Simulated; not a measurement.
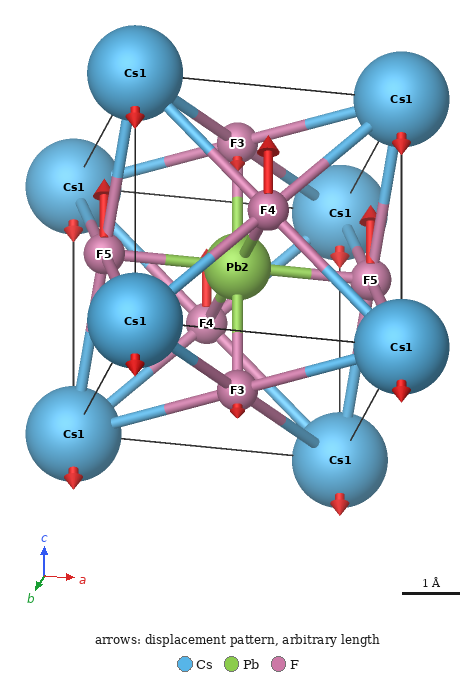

The lowest optical mode of solid CsPbF$_{3}$ (a generated structure) at a fixed volume, space group Pm-3m (No. 221), at the zone centre. Displacements are drawn as red arrows; their common scale and sign are arbitrary. The picture is a ball-and-stick view of the cell of the calculation, seen from a free direction.

These are results of DFT PBE+D3(BJ), scalar-relativistic, plane waves, PAW, not measurements. Set-up: plane-wave cutoff 420 eV; k-point mesh 6 × 6 × 6; occupations fixed; no spin polarisation.

Frequencies are those without the non-analytic (LO–TO) term.

**Is the structure stable against all modes at this point?**

No. This is the T₁u mode (triply degenerate; one member of the set is drawn) at 27i cm⁻¹, the lowest optical level, infrared-active by symmetry. All motion is along c; the kinetic energy is shared as F 69 %, Cs 29 %, Pb 2 %. The frequency is imaginary, so the structure is unstable against this distortion. Freezing in the drawn pattern lowers the space group from Pm-3m to P4mm (No. 99). Its infrared intensity is 1.3 (D/Å)²/amu for the set.

Timing: the PBE+D3(BJ) phonon run behind this needed 82 s (wall time) on 2 threads of Intel Xeon Platinum 8375C (Ice Lake), with a peak memory of 1.4 GiB. The command was `dft run input.yaml --threads 2 --pin off --max-ram 5120MiB --backend cpu --events-out ev --progress --plain --runs-dir out`. The host was shared, so the time is rough. The program was a development build.
